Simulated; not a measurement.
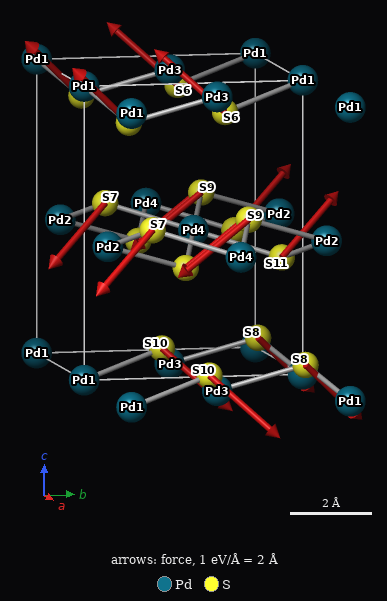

Starting geometry of crystalline PdS2 (a generated structure, set up in Pbca) with the computed forces as red arrows. The picture is a ball-and-stick view of the cell of the calculation, repeated 2 × 1 × 1 with one cell outlined, seen slightly off an axis.

The start is a swapped structure.

Computed with DFT, PAW plane waves, PBEsol.

Input
```yaml
crystal:
  lattice:
    - [5.4828662, 0.0, 0.0]
    - [0.0, 5.55954919, 0.0]
    - [0.0, 0.0, 7.35202447]
  atoms:
    - { symbol: Pd, position: [0.0, 0.0, 0.0] }
    - { symbol: Pd, position: [0.5, 0.0, 0.5] }
    - { symbol: Pd, position: [0.5, 0.5, 0.0] }
    - { symbol: Pd, position: [0.0, 0.5, 0.5] }
    - { symbol: S, position: [0.39, 0.38, 0.41] }
    - { symbol: S, position: [0.11, 0.62, 0.91] }
    - { symbol: S, position: [0.89, 0.12, 0.59] }
    - { symbol: S, position: [0.61, 0.88, 0.09] }
    - { symbol: S, position: [0.61, 0.62, 0.59] }
    - { symbol: S, position: [0.89, 0.38, 0.09] }
    - { symbol: S, position: [0.11, 0.88, 0.41] }
    - { symbol: S, position: [0.39, 0.12, 0.91] }
  symmetry: { tolerance: 0.0003 }
kpoints:
  mp_grid: { grid: [5, 4, 3], shift: [0, 0, 0] }
magnetization:
  spin_polarized: false
scf:
  occupations: { method: fermi_dirac, width: 0.0244 }
  lower_state_search: "off"
hamiltonian:
  pseudopotentials: { kind: paw }
  xc: pbesol
basis:
  ecutwfc: 420
  fft_grid_basis: typed
relax:
  max_steps: 60
  cell: { p_target: 0.0 }
  f_tol: 0.03
output:
  forces: true
  stress: true
  eigenvalues: true
  bader: true
  populations: true
  elf: true
  write_potential: true
  volumetric_format: npy
  dos:
    e_range: [-12, 8]
    de: 0.05
    projected: { site_lists: { Pd: [Pd], S: [S] } }
  write_density: true
checkpoint:
  read: saved_state
```

Launched with:
```bash
dft run input.yaml --threads 2 --pin off --max-ram 3584MiB --backend cpu --events-out ev --progress --plain --runs-dir out
```

**What follows when this structure is relaxed?**

It isn't relaxed: the largest force vector, on S atoms, is 1.18 eV/Å. The atoms end up moving mostly along the starting forces (cosine between the two patterns 1.00). The largest moves relative to the cell, 0.072 Å, are those of 8 atoms (S5, S6, S7, S8 and others). S7 goes roughly along [1 −2 −2]. Pd stays in place. Cell: a 5.483 → 5.469 Å (−0.2 %), b 5.560 → 5.541 Å (−0.3 %), c 7.352 → 7.360 Å (+0.1 %). Volume −0.5 %. Some distances before and after: S5–S9 2.233 → 2.093 Å, Pd1–S10 2.295 → 2.313 Å, Pd1–S12 2.336 → 2.322 Å. Bond angles that change, for instance: Pd1–S12–S8 99.0° → 101.8°. The space group stays Pbca (No. 61). After 6 accepted moves (7 points after the start) the energy has fallen by 31.9 meV per atom. The largest force component goes from 0.81 to 0.0013 eV/Å. Pressure: −2.43 GPa at the start and 0.00 GPa at the end. At 1 point the geometry stayed and the basis and grid were re-selected for the new cell (energy shift of less than 0.05 meV per atom at most each time). The run took roughly 5 core-minutes on a shared host.
